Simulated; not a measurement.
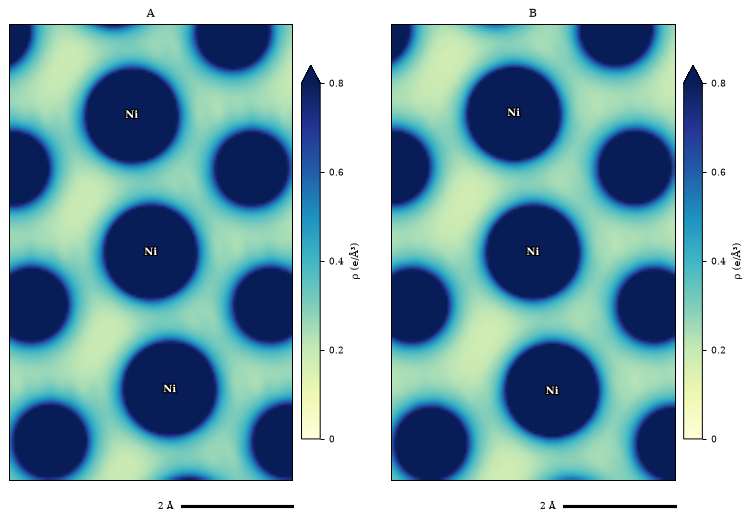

Ni. The valence charge density (pseudo) of two cells that differ in size, on the (100) plane of each (indices in the axes of the calculation cell), at one length scale and on one colour scale; one has 11.3 and the other 11.8 Å³ an atom.

All numbers below come from DFT, RPBE, plane waves (420 eV) with PAW, scalar-relativistic.

In a PAW calculation such maps are meaningful between the atoms, not at the nuclei.

> Which panel shows the smaller cell, and what does the compression change?

Panel A is the smaller cell, by 4 % in volume. From the larger cell to the smaller, one Ni–Ni contact goes from 2.55 to 2.51 Å, and the density at its midpoint from 0.29 to 0.31 e/Å³; the pressure goes from −6 to 0.0 GPa.

Timing: of two timed runs behind this (RPBE equation of state; inputs of 2 atoms), the shorter needed 78 s of wall time and the longer 79 s, on 2 threads (processor not recorded). The program was a development build.
